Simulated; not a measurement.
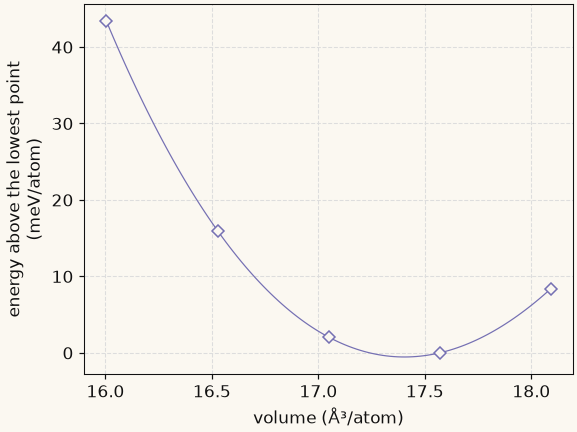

The picture above shows the energy above the lowest point against volume.

Computed with a development build: equation of state of a cubic crystal from periodic Kohn-Sham density functional theory without spin, third-order Birch-Murnaghan fit to the free energies; pressure corrected for the finite basis. Level: r2SCAN.

### For which of these solids was it computed?
A. Ir, Fm-3m (No. 225)
B. Ti, Fm-3m (No. 225)
C. AsO₂, Fm-3m (No. 225)

B, Ti: energy above the lowest point from 0.0 meV/atom to 43.4 meV/atom, V0 17.4 Å³/atom, B0 111 GPa. The others give: AsO₂, energy above the lowest point from 0.0 meV/atom to 32.1 meV/atom, V0 10.11 Å³/atom, B0 187 GPa; Ir, energy above the lowest point from 0.0 meV/atom to 68.9 meV/atom, V0 14.21 Å³/atom, B0 378 GPa.

For AsO₂, limits of the calculation: cubic model structure, not the ambient form.

For Ir, limits of the calculation: modest k-mesh, values are not fully converged in k.

For Ti, limits of the calculation: cubic model structure, not the ambient form; modest k-mesh, values are not fully converged in k; pseudopotentials made with PBE, not this functional.
